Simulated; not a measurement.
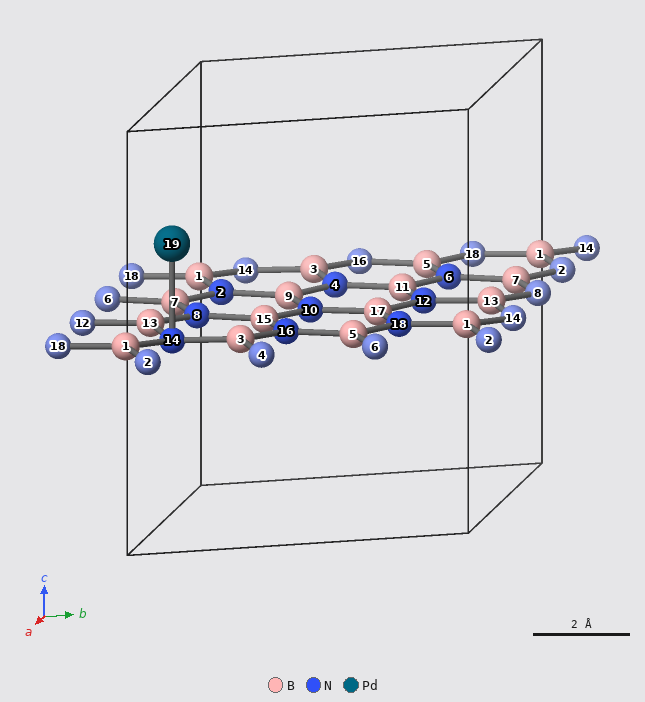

**Figure 1.** The structure as given in the input (ball-and-stick view of the cell of the calculation, with the vacuum cut short, seen slightly off an axis; neighbours outside the cell are drawn fainter; atoms are numbered from 1 in the order of the input).

## Nudged elastic band, with input and output: PdB$_{9}$N$_{9}$ (part 1 of 2)

The run: nudged elastic band of PdB$_{9}$N$_{9}$ (slab, 19 atoms in the cell). Method and program: DFT PBEsol, scalar-relativistic, plane waves, PAW, no spin polarisation.

One setting was made poor on purpose. It belongs to a series of runs on one base structure; here: band between the two ends. Figures and captions count atoms from 1; the log counts them from 0 in places.

### The program's output
```
Warning: neb: disabling space-group detection — the band's intermediate images generally break the endpoint symmetry, so no spatial operation reduces the k-mesh or symmetrises the density, except that a semilocal band can use its path's symmetry ahead of convergence; time reversal is kept, so that k and −k are solved as one point where they differ and the mesh holds both, and exact exchange and, on two spinor components, a DFT+U term hold to it where the run has them: on two components no moment then forms, and a state that bears one, which a typed moment (crystal.atoms[].spin; refused beside efield: under a hybrid functional) reaches, can lie lower, under hf by electronvolts; crystal.symmetry.detect: false (a key that needs symmetry detection or time reversal refuses this as the deck is read) with time_reversal: false beside it drops time reversal too
Engine: dft, x86_64-unknown-linux-gnu
Pseudopotentials: kind: paw
Pseudopotential: B, paw, valence charge 3, recommended cutoff 420 eV (normal), B.paw
Pseudopotential: N, paw, valence charge 5, recommended cutoff 420 eV (normal), N.paw
Pseudopotential: Pd, paw, valence charge 18, recommended cutoff 420 eV (normal), Pd.paw
Functional definition: PBEsol
  exchange = pbesol_x
  correlation = pbesol_c
NEB image 0
Crystal: 19 atoms, lattice volume = 638.357 Å³
Basis set: ecut = 420 eV, 12523 PW (Γ), exchange–correlation on 108×108×180 points (8 copies of the dense FFT grid, shifted against one another)
Bands: 64, of which v1, the nominal top of the filled ones, is band 45 counted from 1 (44 counted from 0)
Symmetry: 1 space group operations
k-points: 4
Non-local potential: B, projectors of the file, l = 0: 2, l = 1: 2, l = 2: 1
Non-local potential: N, projectors of the file, l = 0: 2, l = 1: 2, l = 2: 1
Non-local potential: Pd, projectors of the file, l = 0: 2, l = 1: 2, l = 2: 2, l = 3: 1
PAW form: soft (Blöchl's): semilocal exchange-correlation on the pseudo side does not see the compensation charge
PAW frozen core: B, regenerated for the run's functional, and the local potential with it (the file was generated under x = pbe(κ = 0.804, μ = 0.2195149727645171), c = pbe(β = 0.06672455060314922))
PAW frozen core: N, regenerated for the run's functional, and the local potential with it (the file was generated under x = pbe(κ = 0.804, μ = 0.2195149727645171), c = pbe(β = 0.06672455060314922))
PAW frozen core: Pd, regenerated for the run's functional, and the local potential with it (the file was generated under x = pbe(κ = 0.804, μ = 0.2195149727645171), c = pbe(β = 0.06672455060314922))
PAW one-centre angular grid: B, 110 points (default); XC on 64 Gauss nodes
PAW one-centre angular grid: N, 110 points (default); XC on 64 Gauss nodes
PAW one-centre angular grid: Pd, 590 points (default); XC on 64 Gauss nodes
Initial density: superposition of atomic densities (neutral atoms: chi_scale 0, normalization atom), corrected by the library's trained network
Initial wavefunctions: pseudopotential atomic-orbital guess
Functional: x = pbesol(κ = 0.804, μ = 0.12345679012345678), c = pbesol(β = 0.046)
SCF iter   1: F=—  HF=-11707.500066 eV  |F-HF|=—  |Δ(HF+E_count)|=         —  Δρ=5.95e-3  dr2=2.20e-1  ethr=1.77e-3  ⟨swp⟩=10.0  Hψ=1575  notcnv=0  defer=31
preconditioner: auto → Resta (q_TF=auto, 1.968 Å⁻¹)  ε∞=2.1  [insulator: Δε(μ)=1.816 eV  Ē_g=12.792 eV  σ=0.050 eV  W_gap=1.00  n_scr=86 (ndim 8)  ℏωp=13.3 eV  f_vac=0.670  D(μ)=0.00/eV (n_scr^D=0)  ε∞_Penn≈2.1  vacuum switching on, ρ_ref=1.2e-2 e/Å³]
SCF iter   2: F=—  HF=-11707.482838 eV  |F-HF|=—  |Δ(HF+E_count)|=   1.72e-2  Δρ=3.35e-3  dr2=7.62e-2  ethr=2.44e-4  ⟨swp⟩=3.0  Hψ=443  notcnv=0  defer=51
SCF iter   3: F=—  HF=-11707.477124 eV  |F-HF|=—  |Δ(HF+E_count)|=   5.71e-3  Δρ=1.39e-3  dr2=1.52e-2  ethr=8.47e-5  ⟨swp⟩=2.0  Hψ=402  notcnv=0  defer=51
SCF iter   4: F=—  HF=-11707.477155 eV  |F-HF|=—  |Δ(HF+E_count)|=   3.07e-5  Δρ=6.16e-4  dr2=2.26e-3  ethr=1.69e-5  ⟨swp⟩=2.0  Hψ=317  notcnv=0  defer=51
SCF iter   5: F=—  HF=-11707.477726 eV  |F-HF|=—  |Δ(HF+E_count)|=   5.71e-4  Δρ=1.82e-4  dr2=1.80e-4  ethr=2.51e-6  ⟨swp⟩=2.0  Hψ=308  notcnv=0  defer=51
SCF iter   6: F=—  HF=-11707.477897 eV  |F-HF|=—  |Δ(HF+E_count)|=   1.71e-4  Δρ=5.91e-5  dr2=1.87e-5  ethr=2.00e-7  ⟨swp⟩=2.0  Hψ=393  notcnv=0  defer=51
SCF iter   7: F=—  HF=-11707.477938 eV  |F-HF|=—  |Δ(HF+E_count)|=   4.08e-5  Δρ=2.11e-5  dr2=2.78e-6  ethr=2.07e-8  ⟨swp⟩=2.0  Hψ=389  notcnv=0  defer=51
SCF iter   8: F=—  HF=-11707.477938 eV  |F-HF|=—  |Δ(HF+E_count)|=   2.23e-7  Δρ=6.05e-6  dr2=1.39e-7  ethr=3.09e-9  ⟨swp⟩=2.0  Hψ=365  notcnv=0  defer=51
SCF iter   9: F=-11707.477939 eV  HF=-11707.477939 eV  |F-HF|=4.31e-9  |Δ(HF+E_count)|=   7.48e-7  Δρ=2.11e-6  dr2=2.57e-8  ethr=1.11e-10  ⟨swp⟩=5.0  Hψ=863  notcnv=0
SCF 1 converged in 9 iterations: F = -11707.477939 eV  dr2 = 2.57e-8
  greatest PAW one-centre occupation: 0.999 electrons in one spin orbital (limit 2), on the Pd atom at site 18 (counted from 0), in its partial waves of l = 0
NSCF: frozen V_eff on 4 k-points
NEB image 2
SCF iter   1: F=—  HF=-11707.500659 eV  |F-HF|=—  |Δ(HF+E_count)|=         —  Δρ=5.92e-3  dr2=2.18e-1  ethr=1.77e-3  ⟨swp⟩=10.0  Hψ=1579  notcnv=0  defer=31
preconditioner: auto → Resta (q_TF=auto, 1.968 Å⁻¹)  ε∞=2.1  [insulator: Δε(μ)=1.816 eV  Ē_g=12.795 eV  σ=0.050 eV  W_gap=1.00  n_scr=86 (ndim 8)  ℏωp=13.3 eV  f_vac=0.670  D(μ)=0.00/eV (n_scr^D=0)  ε∞_Penn≈2.1  vacuum switching on, ρ_ref=1.2e-2 e/Å³]
SCF iter   2: F=—  HF=-11707.482214 eV  |F-HF|=—  |Δ(HF+E_count)|=   1.84e-2  Δρ=3.28e-3  dr2=7.30e-2  ethr=2.42e-4  ⟨swp⟩=3.0  Hψ=446  notcnv=0  defer=51
SCF iter   3: F=—  HF=-11707.477201 eV  |F-HF|=—  |Δ(HF+E_count)|=   5.01e-3  Δρ=1.40e-3  dr2=1.53e-2  ethr=8.11e-5  ⟨swp⟩=2.0  Hψ=402  notcnv=0  defer=51
SCF iter   4: F=—  HF=-11707.477141 eV  |F-HF|=—  |Δ(HF+E_count)|=   6.08e-5  Δρ=6.15e-4  dr2=2.24e-3  ethr=1.70e-5  ⟨swp⟩=2.0  Hψ=316  notcnv=0  defer=51
SCF iter   5: F=—  HF=-11707.477710 eV  |F-HF|=—  |Δ(HF+E_count)|=   5.70e-4  Δρ=1.84e-4  dr2=1.86e-4  ethr=2.49e-6  ⟨swp⟩=2.0  Hψ=308  notcnv=0  defer=51
SCF iter   6: F=—  HF=-11707.477879 eV  |F-HF|=—  |Δ(HF+E_count)|=   1.69e-4  Δρ=5.71e-5  dr2=1.79e-5  ethr=2.07e-7  ⟨swp⟩=2.0  Hψ=393  notcnv=0  defer=51
SCF iter   7: F=—  HF=-11707.477938 eV  |F-HF|=—  |Δ(HF+E_count)|=   5.88e-5  Δρ=2.05e-5  dr2=2.63e-6  ethr=1.99e-8  ⟨swp⟩=2.0  Hψ=395  notcnv=0  defer=51
SCF iter   8: F=—  HF=-11707.477938 eV  |F-HF|=—  |Δ(HF+E_count)|=   4.15e-7  Δρ=5.77e-6  dr2=1.26e-7  ethr=2.93e-9  ⟨swp⟩=2.0  Hψ=369  notcnv=0  defer=51
SCF iter   9: F=-11707.477939 eV  HF=-11707.477939 eV  |F-HF|=5.16e-9  |Δ(HF+E_count)|=   7.02e-7  Δρ=1.92e-6  dr2=2.15e-8  ethr=1.11e-10  ⟨swp⟩=5.0  Hψ=863  notcnv=0
SCF 2 converged in 9 iterations: F = -11707.477939 eV  dr2 = 2.15e-8
NSCF: frozen V_eff on 4 k-points
NEB end point (image 0): max|allowed force component| = 3.361e-3 eV/Å (the criterion of neb.relax_end_points is 1.000e-2)
NEB end point (image 2): max|allowed force component| = 3.362e-3 eV/Å (the criterion of neb.relax_end_points is 1.000e-2)
NEB image 1
SCF iter   1: F=—  HF=-11707.238673 eV  |F-HF|=—  |Δ(HF+E_count)|=         —  Δρ=6.31e-3  dr2=2.38e-1  ethr=1.77e-3  ⟨swp⟩=9.8  Hψ=1485  notcnv=0  defer=39
preconditioner: auto → Resta (q_TF=auto, 1.968 Å⁻¹)  ε∞=2.1  [insulator: Δε(μ)=1.534 eV  Ē_g=12.786 eV  σ=0.050 eV  W_gap=1.00  n_scr=86 (ndim 8)  ℏωp=13.3 eV  f_vac=0.669  D(μ)=0.00/eV (n_scr^D=0)  ε∞_Penn≈2.1  vacuum switching on, ρ_ref=1.2e-2 e/Å³]
[...]
NEB iter   1: max|band force component| = 5.389e-1 eV/Å  barrier→ = 0.2733 eV  barrier← = 0.2733 eV  Δτ_max = 0.0396 Å  (27 SCF iters)
NEB image 1
Initial density: handed on by an earlier stage of this run
Initial wavefunctions: those handed on with the density
preconditioner: auto → Resta (q_TF=auto, 1.968 Å⁻¹)  ε∞=2.1  [insulator: Δε(μ)=1.424 eV  Ē_g=12.790 eV  σ=0.050 eV  W_gap=1.00  n_scr=86 (ndim 8)  ℏωp=13.3 eV  f_vac=0.672  D(μ)=0.00/eV (n_scr^D=0)  ε∞_Penn≈2.1  vacuum switching on, ρ_ref=1.2e-2 e/Å³]
NEB iter   2: max|band force component| = 2.402e-1 eV/Å  barrier→ = 0.2462 eV  barrier← = 0.2462 eV  CI = image 1  Δτ_max = 0.0296 Å  (7 SCF iters)
NEB image 1
preconditioner: auto → Resta (q_TF=auto, 1.968 Å⁻¹)  ε∞=2.1  [insulator: Δε(μ)=1.410 eV  Ē_g=12.783 eV  σ=0.050 eV  W_gap=1.00  n_scr=86 (ndim 8)  ℏωp=13.3 eV  f_vac=0.672  D(μ)=0.00/eV (n_scr^D=0)  ε∞_Penn≈2.1  vacuum switching on, ρ_ref=1.2e-2 e/Å³]
NEB iter   3: max|band force component| = 6.983e-2 eV/Å  barrier→ = 0.2388 eV  barrier← = 0.2388 eV  CI = image 1  Δτ_max = 0.0433 Å  (7 SCF iters)
NEB image 1
preconditioner: auto → Resta (q_TF=auto, 1.968 Å⁻¹)  ε∞=2.1  [insulator: Δε(μ)=1.410 eV  Ē_g=12.786 eV  σ=0.050 eV  W_gap=1.00  n_scr=86 (ndim 8)  ℏωp=13.3 eV  f_vac=0.672  D(μ)=0.00/eV (n_scr^D=0)  ε∞_Penn≈2.1  vacuum switching on, ρ_ref=1.2e-2 e/Å³]
NEB iter   4: max|band force component| = 6.489e-2 eV/Å  barrier→ = 0.2360 eV  barrier← = 0.2360 eV  CI = image 1  Δτ_max = 0.1451 Å  (7 SCF iters)
NEB image 1
preconditioner: auto → Resta (q_TF=auto, 1.968 Å⁻¹)  ε∞=2.1  [insulator: Δε(μ)=1.418 eV  Ē_g=12.803 eV  σ=0.050 eV  W_gap=1.00  n_scr=86 (ndim 8)  ℏωp=13.3 eV  f_vac=0.673  D(μ)=0.00/eV (n_scr^D=0)  ε∞_Penn≈2.1  vacuum switching on, ρ_ref=1.2e-2 e/Å³]
NEB iter   5: max|band force component| = 6.235e-2 eV/Å  barrier→ = 0.2311 eV  barrier← = 0.2311 eV  CI = image 1  Δτ_max = 0.1062 Å  (8 SCF iters)
NEB image 1
preconditioner: auto → Resta (q_TF=auto, 1.968 Å⁻¹)  ε∞=2.1  [insulator: Δε(μ)=1.466 eV  Ē_g=12.815 eV  σ=0.050 eV  W_gap=1.00  n_scr=86 (ndim 8)  ℏωp=13.3 eV  f_vac=0.673  D(μ)=0.00/eV (n_scr^D=0)  ε∞_Penn≈2.1  vacuum switching on, ρ_ref=1.2e-2 e/Å³]
NEB iter   6: max|band force component| = 8.417e-2 eV/Å  barrier→ = 0.2280 eV  barrier← = 0.2280 eV  CI = image 1  Δτ_max = 0.0532 Å  (7 SCF iters)
NEB image 1
preconditioner: auto → Resta (q_TF=auto, 1.968 Å⁻¹)  ε∞=2.1  [insulator: Δε(μ)=1.485 eV  Ē_g=12.833 eV  σ=0.050 eV  W_gap=1.00  n_scr=86 (ndim 8)  ℏωp=13.3 eV  f_vac=0.674  D(μ)=0.00/eV (n_scr^D=0)  ε∞_Penn≈2.1  vacuum switching on, ρ_ref=1.2e-2 e/Å³]
NEB iter   7: max|band force component| = 8.773e-2 eV/Å  barrier→ = 0.2271 eV  barrier← = 0.2271 eV  CI = image 1  Δτ_max = 0.0266 Å  (7 SCF iters)
NEB image 1
preconditioner: auto → Resta (q_TF=auto, 1.968 Å⁻¹)  ε∞=2.1  [insulator: Δε(μ)=1.517 eV  Ē_g=12.830 eV  σ=0.050 eV  W_gap=1.00  n_scr=86 (ndim 8)  ℏωp=13.3 eV  f_vac=0.674  D(μ)=0.00/eV (n_scr^D=0)  ε∞_Penn≈2.1  vacuum switching on, ρ_ref=1.2e-2 e/Å³]
NEB image 1
NSCF: frozen V_eff on 4 k-points
the band table was solved once a step of the walk had ended and its energy, with any forces and stress, was formed, with the checks that follow a solve (1339 applications of the Hamiltonian). They found nothing against the state; the energy, forces and stress were not computed again (output.eigenvalues in the input reference)
NEB iter   8: max|band force component| = 3.599e-2 eV/Å  barrier→ = 0.2261 eV  barrier← = 0.2261 eV  CI = image 1  Δτ_max = 0.0000 Å  (6 SCF iters)
```

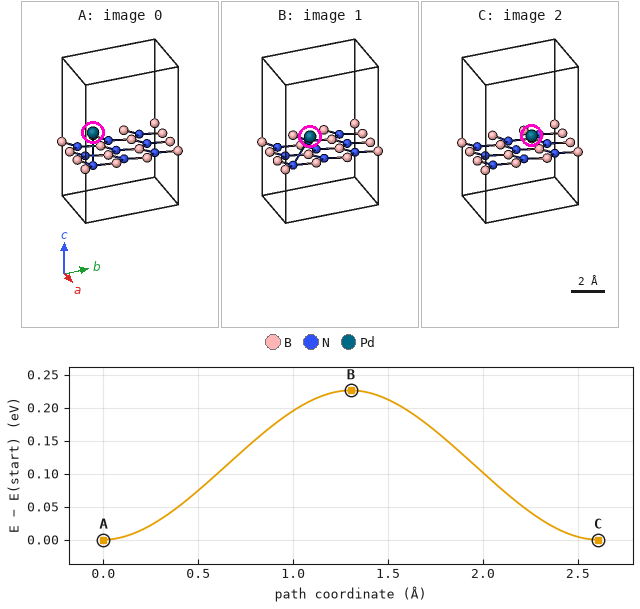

**Figure 2.** Images of the last band (counted from 0; ball-and-stick, simulation cell, with the vacuum cut short, seen slightly off an axis), with the moving atom and its periodic copies ringed, above the energy along the path; the line is a cubic interpolation that uses the forces. The highest image is number 1, 0.226 eV above the start and 0.226 eV above the end (the climbing image); start and end have the same energy. The path is 2.61 Å long, and Pd19 moves most (2.51 Å). The band converged in 8 iterations.

```
Free energy (F): -11707.251877 eV
Harris-Foulkes:  -11707.251876 eV  (|F-HF|=2.54e-8)
Internal energy: -11707.251877 eV  (E = F + TS)
E sigma→0 (E₀):  -11707.251877 eV
Fermi energy:    -0.408963 eV
--- Per-component energies (eV) ---
  E_band       = -1182.260329
  E_kinetic    = 2164.057793
  E_local      = -25903.125393  (includes V_loc(G=0)·N_el)
  E_nonlocal   = 745.913664
  E_hartree    = 11791.493022
  E_xc         = -985.692751
  E_vxc        = -1230.023456  (∫ρ·V_xc dr)
  E_paw        = -5479.076322  (= ΣΔE_a)
  E_vpaw       = -542.070109  (= ΣTr[D̂ρ^β])
  E_aug_tail   = 0.001064  (compensation charges beyond the density's cutoff)
  E_ewald      = 5958.489234
  E_core_change = 0.687812  (= ΣΔE_core)
  E_smearing   = -0.000000  (= −TS)
  E_closure    = -0.000000  (closes the sum)
  Σ components = -11707.251877   (vs F -11707.251877, Δ=0.00e0)
--- Forces (eV/Å), atoms counted from 1 ---
  atom   1  B     -0.00492419     0.00456941     0.00368041
  atom   2  N     -0.00471473     0.00275701     0.00604387
[...]
  atom   3  B      0.03598554    -0.02084150    -0.00122621
  atom   4  N     -0.00287087     0.02215037    -0.02054879
  atom   5  B     -0.00000485    -0.00657636    -0.00258025
  atom   6  N     -0.00308431     0.00749624    -0.00941136
  atom   7  B      0.00923740    -0.00532167     0.00691380
  atom   8  N     -0.00799094    -0.00112260    -0.00952301
  atom   9  B     -0.00636015     0.00194071     0.00379269
  atom  10  N      0.00164236    -0.00440700     0.00192083
  atom  11  B     -0.00032996    -0.01181034     0.01717493
  atom  12  N     -0.00147439     0.00090746    -0.01518329
  atom  13  B      0.01008458     0.00621033     0.01749033
  atom  14  N     -0.02074351    -0.00863513    -0.02058926
  atom  15  B      0.00568987     0.00328733    -0.00264765
  atom  16  N     -0.01226990     0.00708319     0.00789721
  atom  17  B     -0.00331967     0.00191059     0.01171886
  atom  18  N      0.00463678     0.00078867     0.00193224
  atom  19  Pd     0.00084612    -0.00040634     0.00310865
  max |Σ_I F_I| component: 3.60e-5 eV/Å
--- Band table (eV) ---
  k-point 0: bands = ["-83.2953", "-49.2779", "-49.1244", "-49.0917", "-20.2139", "-18.3778", "-18.3604", "-18.2730", "-18.2006", "-18.1858", "-18.1853", "-16.5328", "-16.5076", "-10.6095", "-10.4993", "-9.8135", "-9.7897", "-9.5987", "-9.4986", "-9.4759", "-9.4451", "-9.4449", "-9.4041", "-7.9852", "-6.3223", "-6.2497", "-6.1677", "-6.1576", "-6.1449", "-6.1280", "-5.6222", "-5.5958", "-5.4466", "-5.1889", "-5.1627", "-5.1562", "-3.9257", "-3.9080", "-2.9358", "-2.8219", "-2.1482", "-1.9376", "-1.9362", "-1.3880", "-1.1720", "0.3476", "2.1021", "2.1251", "2.7691", "3.3336", "3.6636", "3.8707", "3.9826", "4.4743", "4.4854", "4.5028", "4.6434", "4.7515", "5.0270", "5.4323", "5.4346", "5.4629", "5.8887", "6.1997"]
```

Timing: the PBEsol path search behind this (19 atoms in its input) took 3.5 min on one thread of Intel Xeon at 2.5 GHz (Skylake/Cascade Lake), with a peak memory of 0.89 GiB. The command was `dft run input.yaml --threads 1 --pin off --max-ram 3072MiB --backend cpu --events-out ev --progress --plain --runs-dir out`. The host was shared, so the time is rough. The program was a development build.
